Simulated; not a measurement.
Run report: AlAs, geometry relaxation

- system: AlAs (F-43m, 2 atoms in the cell)
- method: DFT, LDA, plane waves, PAW, Ueff = 4 eV on Al f

The structure was built on a prototype by a generator; it need not be a known phase.

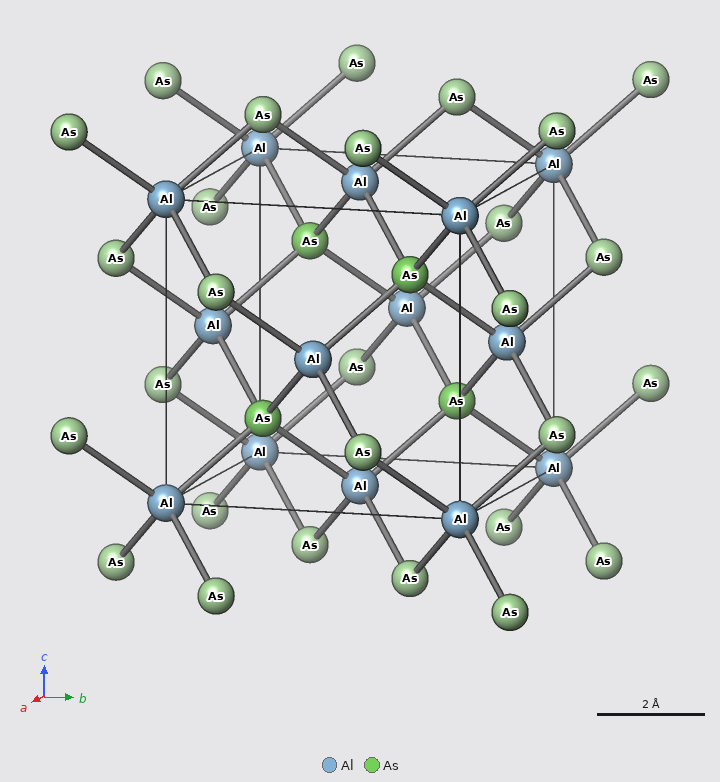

Figure 1. The starting structure (ball-and-stick view of the cell 4 times as large as that of the calculation, set on its symmetry axes, seen slightly off an axis; neighbours outside the cell are drawn fainter). An atom can appear more than once, as a periodic image.

The input:
```yaml
crystal:
  lattice:
    - [0.0, 2.892969766, 2.892969766]
    - [2.892969766, 0.0, 2.892969766]
    - [2.892969766, 2.892969766, 0.0]
  atoms:
    - { symbol: Al, position: [0.0, 0.0, 0.0] }
    - { symbol: As, position: [0.25, 0.25, 0.25] }
kpoints:
  mp_grid: { grid: [11, 11, 11] }
scf:
  occupations: { method: fermi_dirac, width: 0.08 }
  max_iter: 50
hamiltonian:
  xc: lda
  pseudopotentials: { kind: paw }
  hubbard: { sites: [{ species: Al, l: f, u_eff: 4.0 }] }
output:
  forces: true
  stress: true
relax:
  f_tol: 0.005
  max_steps: 40
  cell: {}
```

Command:
```bash
dft run input.yaml --threads 1 --pin off --max-ram 2048MiB --backend cpu --events-out ev --progress --plain --runs-dir out
```

Log:
```
Error: inconsistent input (hamiltonian.hubbard.sites[].l, hamiltonian.hubbard.sites[].shell): the file of Al doesn't list 4f, and it can't be added: PBE doesn't bind the shell 4f of the free atom, whose level lies at +1.02 eV. Type an atom or ion with it (hamiltonian.pseudopotentials.projection_atoms), take another file or name another shell
```

Outcome:

- outcome: refused by the program
- space group (tolerance 0.01 Å): F-43m (216)
- hardware: 1 thread of Intel Xeon @ 2.50GHz (Skylake/Cascade Lake), 189 GiB of memory available, shared host

Diagnosis:

The input was spoiled on purpose: a U on a shell that isn't there (`hamiltonian.hubbard`). The program refused the input: “inconsistent input (hamiltonian.hubbard.sites[].l, hamiltonian.hubbard.sites[].shell): the file of Al doesn't list 4f, and it can't be added: PBE doesn't bind the shell 4f of the free atom, whose level lies at +1.02 eV …”

Run time: the run behind this (2 atoms in its input) lasted 0.41 s of wall time on one thread of Intel Xeon at 2.5 GHz (Skylake/Cascade Lake). The machine was shared with other jobs. The program was a development build.
